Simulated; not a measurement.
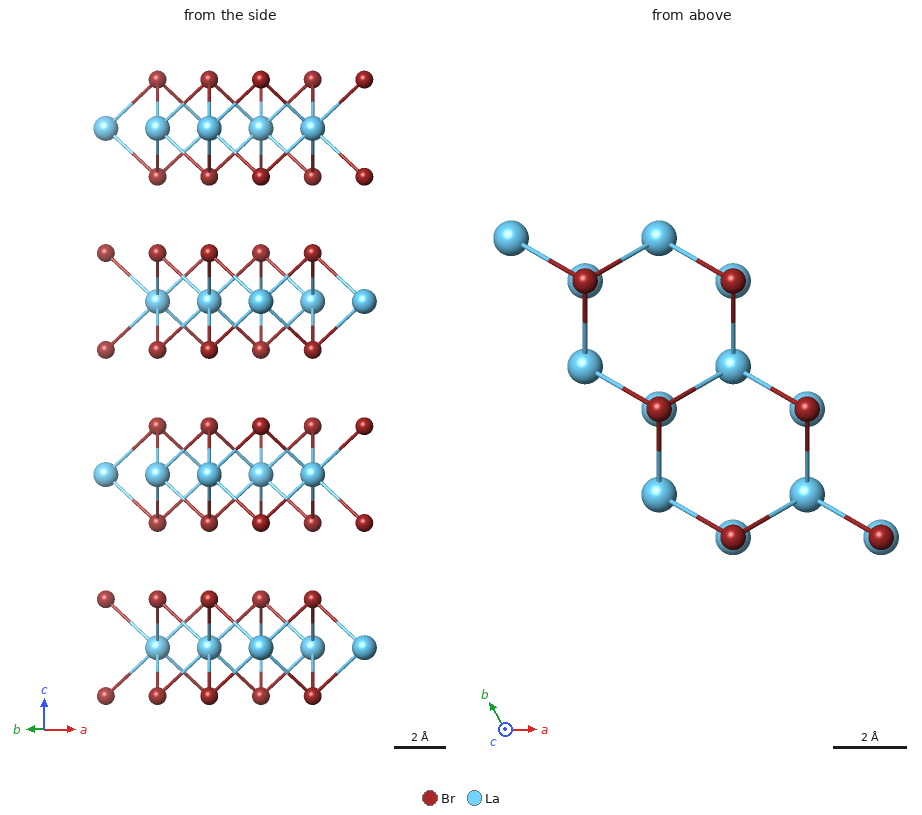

A ball-and-stick picture of a periodic slab, seen from the side and from above. The surface normal points up in side views; the vacuum is left out. 2×3 cells are drawn in the plane, with atoms at the edges repeated.

The cell holds 4 La, 8 Br. The slab was cut from bulk LaBr2 (P6_3/mmc).

### Are the two faces alike, and what ends them?

The top face ends in Br, the bottom face in Br. The two faces are alike.

### What height do the atoms span?

About 24 Å from the lowest to the highest atom.

### What layers make up the slab, from top to bottom?

Twelve planes: Br / La / Br / Br / La / Br / Br / La / Br / Br / La / Br.

### Index the surface.

(0 0 1).

Level of theory and settings: unnamed code, DFT PBE+D3(BJ), scalar-relativistic, plane waves, PAW, 420 eV cutoff, k-grid 9×9×1, Gaussian smearing of 0.1 eV, no spin polarisation.

### Estimate the work function for the two faces.

4.04 eV at the top and 4.00 eV at the bottom.

The cell started as a structure type filled with these elements by a generator (whether the compound takes this form wasn't checked); a slab was cut from it. The atoms were relaxed in a fixed cell with DFT PBE+D3(BJ), scalar-relativistic, plane waves, PAW, but for six held in place.

Run time: the PBE+D3(BJ) relaxation behind this (12 atoms in its input) took 75 s on 4 threads of Arm Neoverse V1, with a peak memory of 1.3 GiB. Command: `dft run input.yaml --threads 4 --pin off --max-ram 10240MiB --backend cpu --events-out ev --progress --plain --runs-dir out`. The host was shared with other jobs. The program was a development build.
